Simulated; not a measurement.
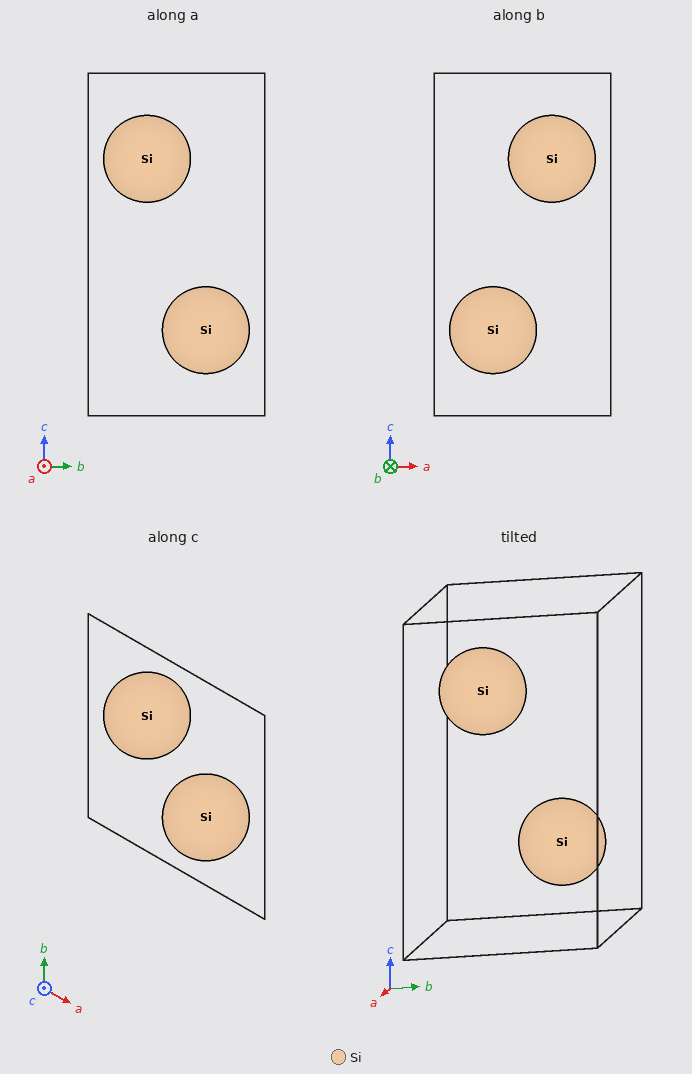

Drawn in the spheres-only manner and seen along the a axis, along the b axis, along the c axis and slightly off an axis. Atoms at the boundary of the conventional unit cell (the box) are drawn once for each face, edge or corner they touch.

Lattice parameters: a = 2.678 Å, b = 2.678 Å, c = 4.506 Å, α = 90.00°, β = 90.00°, γ = 120.00°. Put a along x and b in the xy plane.

### Transcribe the picture into a POSCAR file.

```
Si
1.0
     2.678    0.000    0.000
    -1.339    2.319    0.000
     0.000    0.000    4.506
Si
2
Direct
  0.3333 0.6667 0.2500
  0.6667 0.3333 0.7500
```

The structure comes from a structure type filled with this element by a generator (whether the element takes this form wasn't checked). Earlier steps of the study may have refined or changed the cell and positions. The program was used for an electronic-structure calculation on it.

Cost: the run behind this (2 atoms in its input) took 2.1 s (wall time) on 2 threads of Arm Neoverse V1. The host was shared, and the program was a development build.
